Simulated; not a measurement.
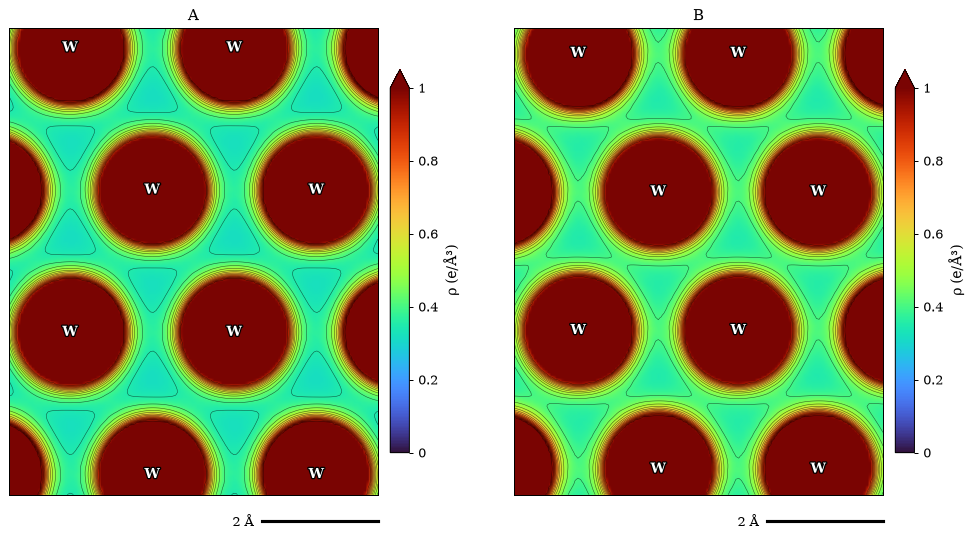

W. The valence electron density of two cells that differ in size, on the (001) plane of each (indices in the axes of the calculation cell), at one length scale and on one colour scale: A has 17.6 Å³ an atom and B 16.3.

Computed with DFT, r2SCAN, plane waves (500 eV) with PAW, scalar-relativistic.

The density is the valence pseudo-density of a PAW calculation; it isn't the true density close to the nuclei.

> What does the compression do to the bonding and the properties?

From the larger cell to the smaller, the shortest W–W contact goes from 2.84 to 2.76 Å, and the density at its midpoint from 0.37 to 0.41 e/Å³.

Of two timed runs behind this, the shorter needed 29 s of wall time and the longer 30 s, on one thread of Intel Xeon Platinum 8259CL (Skylake/Cascade Lake). Shared hosts; development build.
